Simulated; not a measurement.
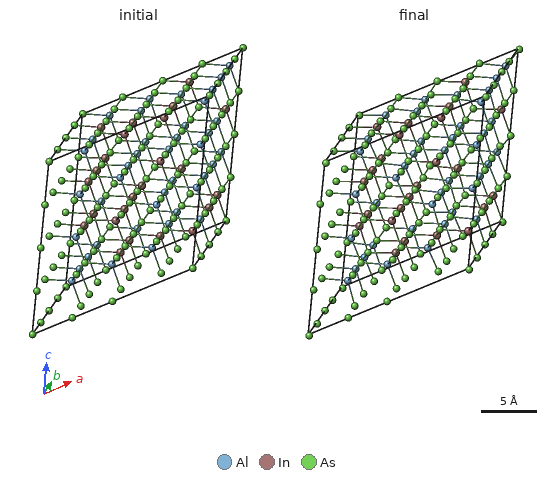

The structure of a crystal of Al40In24As64 (a generated structure, set up in P1) before (left) and after (right) a relaxation, at one scale.

A ball-and-stick model of the cell of the calculation (origin shifted), seen slightly off an axis.

Level of theory: DFT, PBEsol, PAW, plane waves. (plane-wave cutoff 420 eV; k-point mesh 1 × 1 × 1; mesh shifted by (0.5, 0.5, 0.5); no spin polarisation; cell relaxed at fixed shape; force threshold 0.03 eV/Å; at most 80 steps)

### What changed between the two?

The energy falls by 49.2 meV per atom in 6 geometry steps. The largest force component goes from 2.1 to 0.0059 eV/Å. The pressure goes from 0.55 to −0.01 GPa. The largest move relative to the cell is that of an As atom, 0.24 Å along [2 −1 1]. Largest moves by element: As 0.24 Å, In 0.14 Å, Al 0.14 Å. The drawn cell changes as follows: a = b = c 16.493 → 16.467 Å (−0.2 %); the volume changes by −0.5 %. Near-neighbour distances that change, for instance: As–In 2.458 → 2.639 Å, As–In 2.448 → 2.625 Å, As–In 2.483 → 2.632 Å, As–In 2.473 → 2.618 Å. Bond angles that change, for instance: Al–As–Al 107.5° → 116.8°, In–As–In 110.7° → 101.7°, Al–As–Al 109.0° → 117.2°. The space group stays P1 (No. 1). Cost: 11 s on 1 × NVIDIA GB200 with 8 threads of Arm Neoverse-V2, peak memory 2.9 GiB.
